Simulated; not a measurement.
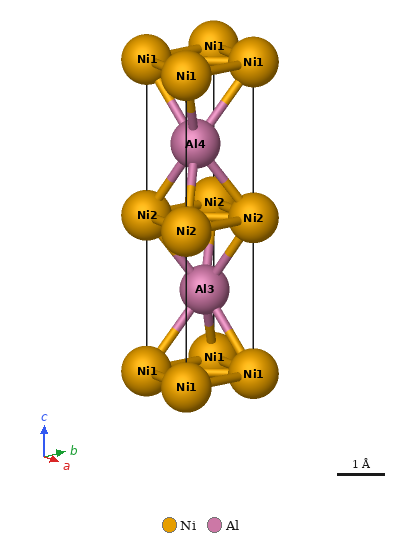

**Figure 1.** The structure as given in the input (ball-and-stick view of the cell of the calculation, seen slightly off an axis; atoms are numbered from 1 in the order of the input).

# What a change does: band-structure calculation on AlNi

System: AlNi (P6₃/mmc, 4 atoms in the cell).
Method of run 1: DFT, PBE, all-electron LAPW, scalar-relativistic, no spin polarisation.

Text and figures count atoms from 1; the logs count them from 0 in places.

Input, run 1:
```yaml
crystal:
  lattice:
    - [2.3123166373, 0.0, 0.0]
    - [-1.1561583187, 2.0025249495, 0.0]
    - [0.0, 0.0, 6.758330696]
  atoms:
    - { symbol: Ni, position: [0.0, 0.0, 0.0] }
    - { symbol: Ni, position: [0.0, 0.0, 0.5] }
    - { symbol: Al, position: [0.3333333333, 0.6666666667, 0.25] }
    - { symbol: Al, position: [0.6666666667, 0.3333333333, 0.75] }
kpoints:
  mp_grid: { grid: [11, 11, 7] }
  band_path:
    path:
      - [0.0, 0.0, 0.0]
      - [0.5, 0.0, 0.0]
      - [0.3333333333, 0.3333333333, 0.0]
      - [0.0, 0.0, 0.0]
      - [0.0, 0.0, 0.5]
      - [0.5, 0.0, 0.5]
      - [0.3333333333, 0.3333333333, 0.5]
      - [0.0, 0.0, 0.5]
      - [0.5, 0.0, 0.5]
    npoints: 8
scf:
  occupations: { method: fermi_dirac, width: 0.1 }
hamiltonian:
  xc: pbe
  pseudopotentials: { kind: all_electron, lapw: { basis_error: 0.001 } }
output:
  forces: true
  stress: true
  eigenvalues: true
  populations: true
  dos: { projected: true, de: 0.2, e_range: [-14, 8] }
```

Command:
```bash
dft run input.yaml --threads 1 --pin off --max-ram 3072MiB --backend cpu --events-out ev --progress --plain --runs-dir out
```

Hardware: 1 thread of AMD EPYC (Zen 3), 64 GiB of memory available, shared host.

Output, shortened to warnings, some set-up lines, iterations and results (run 1):
```
Basis set: ecut = 368.4669553461112 eV, 525 PW (Γ), exchange–correlation at level 2
Symmetry: 24 space group operations
k-points: 64 of 847
Initial density: superposition of atomic densities (chi_scale 0.1, normalization cell, long waves kept (reshape's long-wave potential 0.00 eV rms))
[...]
SCF iter   1: F=—  HF=-95975.497800 eV  |F-HF|=—  |Δ(HF+E_count)|=         —  Δρ=4.06e-2  dr2=6.66e-1  ethr=1.15e-3  ⟨swp⟩=2.2  Hψ=15507  notcnv=0
SCF iter   2: F=—  HF=-95975.280313 eV  |F-HF|=—  |Δ(HF+E_count)|=   2.17e-1  Δρ=2.55e-2  dr2=2.40e-1  ethr=1.15e-3  ⟨swp⟩=2.0  Hψ=6582  notcnv=0
SCF iter   3: F=—  HF=-95975.216461 eV  |F-HF|=—  |Δ(HF+E_count)|=   6.39e-2  Δρ=9.72e-3  dr2=4.39e-2  ethr=4.14e-4  ⟨swp⟩=2.0  Hψ=6590  notcnv=0
SCF iter   4: F=—  HF=-95975.188168 eV  |F-HF|=—  |Δ(HF+E_count)|=   2.83e-2  Δρ=7.31e-3  dr2=2.50e-2  ethr=7.57e-5  ⟨swp⟩=2.9  Hψ=6648  notcnv=0
SCF iter   5: F=—  HF=-95975.168705 eV  |F-HF|=—  |Δ(HF+E_count)|=   1.95e-2  Δρ=2.81e-3  dr2=2.79e-3  ethr=4.32e-5  ⟨swp⟩=2.0  Hψ=6242  notcnv=0
SCF iter   6: F=—  HF=-95975.165443 eV  |F-HF|=—  |Δ(HF+E_count)|=         —  Δρ=6.83e-4  dr2=1.72e-4  ethr=2.96e-7  ⟨swp⟩=2.0  Hψ=10818  notcnv=0
SCF iter   7: F=—  HF=-95975.165206 eV  |F-HF|=—  |Δ(HF+E_count)|=   2.36e-4  Δρ=1.11e-4  dr2=2.76e-6  ethr=2.96e-7  ⟨swp⟩=2.0  Hψ=6241  notcnv=0
SCF iter   8: F=—  HF=-95975.165203 eV  |F-HF|=—  |Δ(HF+E_count)|=   3.41e-6  Δρ=1.74e-5  dr2=1.22e-7  ethr=4.76e-9  ⟨swp⟩=2.0  Hψ=6242  notcnv=0
SCF iter   9: F=-95975.165203 eV  HF=-95975.165203 eV  |F-HF|=2.82e-9  |Δ(HF+E_count)|=   4.15e-8  Δρ=1.28e-6  dr2=8.13e-10  ethr=2.10e-10  ⟨swp⟩=2.0  Hψ=6244  notcnv=0
SCF 1 converged in 9 iterations: F = -95975.165203 eV  dr2 = 8.13e-10
NSCF: frozen V_eff on 65 k-points
SCF converged after 9 iterations
Free energy (F): -95975.165203 eV
Harris-Foulkes:  -95975.165203 eV  (|F-HF|=2.82e-9)
Internal energy: -95975.124525 eV  (E = F + TS)
E sigma→0 (E₀):  -95975.144864 eV
Entropy (-TS):   -0.040678 eV (-10.170 meV/atom)
Fermi energy:    24.813607 eV
--- Per-component energies (eV) ---
  E_band       = -1052.619925
  E_kinetic    = 97437.903010
  E_xc         = -4500.608982
  E_electrostatic = -188912.418553  (all electrons and nuclei)
  E_smearing   = -0.040678  (= −TS)
  E_closure    = 0.000000  (closes the sum)
  E_atoms      = -95959.077654  (free atoms, spherical and without spin; not in F)
  Σ components = -95975.165203   (vs F -95975.165203, Δ=0.00e0)
  Basis errors (estimates in eV, not in F): energy 2.7e-4 per atom: plane waves 2.3e-4 (1.2e-4 summed), levels above the bands 3.3e-34, relativity 7.7e-9, radial functions 3.8e-5, core shells 2.1e-9; eigenvalues (radial functions only) 1.8e-6; not estimated: angular momenta, meshes, grids; target …
--- Forces (eV/Å), atoms counted from 1 ---
  atom   1  Ni     0.00000000     0.00000000     0.00000000
  atom   2  Ni     0.00000000     0.00000000     0.00000000
  atom   3  Al    -0.00000000    -0.00000000     0.00000000
  atom   4  Al     0.00000000     0.00000000     0.00000000
  max |Σ_I F_I| component: 2.31e-18 eV/Å
--- Stress (GPa, compression-positive) ---
      191.012224      -0.000000       0.000000
        0.000000     191.012224       0.000000
        0.000000       0.000000     191.074490
  P = ⅓ Tr σ = 191.0330 GPa (1910.330 kbar)
--- Löwdin populations: 4 sites ---
  site symbol       q [e]
     0     Ni     27.4790
     1     Ni     27.4790
     2     Al     13.3343
     3     Al     13.3343
  spilling = 0.004553 (of n_electrons = 82.000000)
```

The input of run 2 differs as follows (lines with − go, lines with + come):
```diff
-  pseudopotentials: { kind: all_electron, lapw: { basis_error: 0.001 } }
+  pseudopotentials: { kind: paw }
+  write_density: true
+  write_potential: true
+  elf: true
+  volumetric_format: npy
```

Predict how the results change.

The total energies belong to different models, so their difference says nothing on which is more stable or more accurate. The pressure goes from 191.03 to 191.82 GPa. The SCF takes 7 iterations against 9. The plane waves at Γ go from 525 to 599. On the same kind of shared host run 2 took about 0.094 times as long. The two runs start from different initial densities, which also moves the count.

Output, shortened to warnings, some set-up lines, iterations and results (run 2):
```
Basis set: ecut = 420 eV, 599 PW (Γ), exchange–correlation on 32×32×96 points (8 copies of the dense FFT grid, shifted against one another)
Symmetry: 24 space group operations
k-points: 64 of 847
Initial density: superposition of atomic densities (neutral atoms: chi_scale 0, normalization atom), corrected by the library's trained network
[...]
SCF iter   1: F=—  HF=-12748.871207 eV  |F-HF|=—  |Δ(HF+E_count)|=         —  Δρ=3.64e-2  dr2=3.69e-1  ethr=1.77e-3  ⟨swp⟩=7.3  Hψ=8423  notcnv=0
SCF iter   2: F=—  HF=-12748.834306 eV  |F-HF|=—  |Δ(HF+E_count)|=   3.69e-2  Δρ=2.12e-2  dr2=1.59e-1  ethr=8.78e-4  ⟨swp⟩=2.0  Hψ=2450  notcnv=0  defer=3
SCF iter   3: F=—  HF=-12748.803456 eV  |F-HF|=—  |Δ(HF+E_count)|=   3.09e-2  Δρ=6.68e-3  dr2=7.19e-3  ethr=3.79e-4  ⟨swp⟩=2.3  Hψ=2683  notcnv=0  defer=3
SCF iter   4: F=—  HF=-12748.801640 eV  |F-HF|=—  |Δ(HF+E_count)|=   1.82e-3  Δρ=1.24e-3  dr2=1.54e-4  ethr=1.71e-5  ⟨swp⟩=2.2  Hψ=2910  notcnv=0  defer=2
SCF iter   5: F=—  HF=-12748.801644 eV  |F-HF|=—  |Δ(HF+E_count)|=   4.48e-6  Δρ=2.89e-4  dr2=1.10e-5  ethr=3.67e-7  ⟨swp⟩=2.1  Hψ=2874  notcnv=0  defer=2
SCF iter   6: F=—  HF=-12748.801483 eV  |F-HF|=—  |Δ(HF+E_count)|=   1.62e-4  Δρ=2.87e-5  dr2=1.10e-7  ethr=2.63e-8  ⟨swp⟩=2.1  Hψ=2587  notcnv=0  defer=2
SCF iter   7: F=-12748.801483 eV  HF=-12748.801483 eV  |F-HF|=3.17e-9  |Δ(HF+E_count)|=   1.60e-8  Δρ=4.65e-6  dr2=4.07e-9  ethr=2.38e-10  ⟨swp⟩=10.7  Hψ=12941  notcnv=0
SCF 1 converged in 7 iterations: F = -12748.801483 eV  dr2 = 4.07e-9
NSCF: frozen V_eff on 65 k-points
SCF converged after 7 iterations
Free energy (F): -12748.801483 eV
Harris-Foulkes:  -12748.801483 eV  (|F-HF|=3.17e-9)
Internal energy: -12748.760856 eV  (E = F + TS)
E sigma→0 (E₀):  -12748.781169 eV
Entropy (-TS):   -0.040627 eV (-10.157 meV/atom)
Fermi energy:    22.808045 eV
--- Per-component energies (eV) ---
  E_band       = -358.102021
  E_kinetic    = 663.900034
  E_local      = -8159.922117  (includes V_loc(G=0)·N_el)
  E_nonlocal   = 1300.812339
  E_hartree    = 3601.100395
  E_xc         = -269.152015
  E_vxc        = -302.911226  (∫ρ·V_xc dr)
  E_paw        = -4199.187909  (= ΣΔE_a)
  E_vpaw       = -1062.175558  (= ΣTr[D̂ρ^β])
  E_aug_tail   = 0.000810  (compensation charges beyond the density's cutoff)
  E_ewald      = -5686.312393
  E_smearing   = -0.040627  (= −TS)
  E_closure    = 0.000000  (closes the sum)
  Σ components = -12748.801483   (vs F -12748.801483, Δ=0.00e0)
--- Forces (eV/Å), atoms counted from 1 ---
  atom   1  Ni     0.00000000    -0.00000000     0.00000000
  atom   2  Ni     0.00000000    -0.00000000     0.00000000
  atom   3  Al     0.00000000    -0.00000000     0.00000000
  atom   4  Al    -0.00000000     0.00000000     0.00000000
  max |Σ_I F_I| component: 2.31e-18 eV/Å
--- Stress (GPa, compression-positive) ---
      191.760358      -0.000000       0.000000
        0.000000     191.760358       0.000000
        0.000000       0.000000     191.953523
  P = ⅓ Tr σ = 191.8247 GPa (1918.247 kbar)
--- Löwdin populations: 4 sites ---
  site symbol       q [e]
     0     Ni     17.5847
     1     Ni     17.5847
     2     Al      3.2238
     3     Al      3.2238
  spilling = 0.009117 (of n_electrons = 42.000000)
```

The two runs side by side:

```tsv
quantity	run 1	run 2
outcome	converged	converged
free energy per atom (eV)	−23993.7913	−3187.2004
energy per atom, smearing taken to zero (eV)	−23993.7862	−3187.1953
pressure (GPa)	191.03	191.82
largest force (eV/Å)	0.000	0.000
SCF iterations	9	7
irreducible k-points	64	64
plane waves at Γ	525	599
wall time (shared host)	64 s	6 s
```

For both runs: The run has no spin polarisation, so a magnetic state may lie lower. For run 1: The cell is under a pressure of 191 GPa at this level, so it is not at its volume of zero pressure. For run 2: The cell is under a pressure of 192 GPa at this level, so it is not at its volume of zero pressure.
